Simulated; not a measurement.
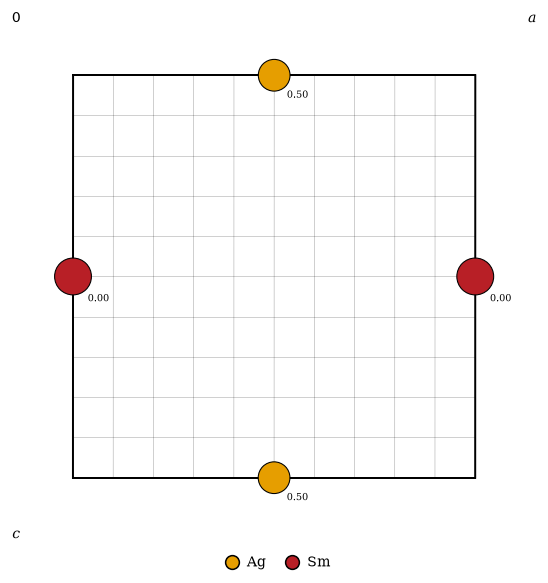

Plan of a unit cell projected along b (c down the page, a across); the numbers are heights as fractions of b, and atoms on the cell's edges are repeated. The grid marks tenths of c and a. Source: the end point of a relaxation with DFT, PAW plane waves, pbe; the starting structure was generated, so it need not be a known form of this composition. The drawing is computed from the coordinates (standard cell, symmetry found to 0.002 Å).

a = 3.852 Å, b = 3.688 Å, c = 3.854 Å, α = 90.00°, β = 90.02°, γ = 90.00°.

### What does the cell contain?

1 Ag, 1 Sm: SmAg, Z = 1.

### Give the fractional coordinates of all atoms, to two places.

| atom | x | y | z |
| --- | --- | --- | --- |
| Ag | 0.50 | 0.50 | 0.00 |
| Sm | 0.00 | 0.00 | 0.50 |

Cost: the run behind this (2 atoms in its input) needed 93 s of wall time on 2 threads of Arm Neoverse V1. The host was shared, and the program was a development build.
